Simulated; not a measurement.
Given this structure, the end point of a relaxation with DFT, r2SCAN, plane waves (500 eV) with PAW, scalar-relativistic; the starting structure was generated, so it need not be a known form of this composition, written in its standard cell:

Space group Pm-3n (No. 223). a = 4.013 Å, b = 4.013 Å, c = 4.013 Å, α = 90.00°, β = 90.00°, γ = 90.00°
| atom | site | symmetry | x | y | z |
| --- | --- | --- | --- | --- | --- |
| Be | 2a | m-3. | 0.0000 | 0.0000 | 0.0000 |
| Be | 6c | -4m.2 | 0.2500 | 0.0000 | 0.5000 |

### Predict the [001] zone-axis pattern (120 kV, kinematic, B = 1 Å²).

The spots form a square net with both shortest vectors at d = 4.01 Å, 90.0° apart. They are 1 0 0 (itself extinct) and 0 1 0 (itself extinct). The pattern has symmetry 4mm. A screw axis and a glide plane both extinguish reflections such as 0 1 0, 1 0 0, 0 3 0; reflections such as 1 -1 0, 1 1 0, 2 -2 0 are allowed by the space group alone, but for these atoms absent or too weak to see.

Strongest reflections with d > 1.23 Å, one of each family (|F|² from tabulated Gaussian fits of the electron scattering factors, times a small damping for the curvature of the Ewald sphere):

| hkl | d (Å) | I (strongest = 100) |
| --- | --- | --- |
| 2 0 0 | 2.007 | 100 |
| 2 1 0 | 1.795 | 67 |

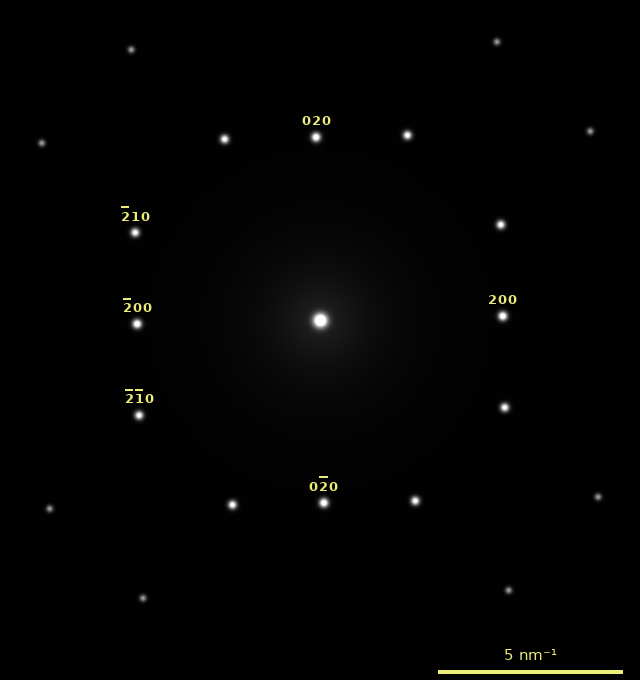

Calculated pattern, seen from the source side with [001] pointing towards the source.

Timing: the r2SCAN relaxation behind this (8 atoms in its input) took 8.4 s of wall time on 2 threads (processor not recorded). The program was a development build.
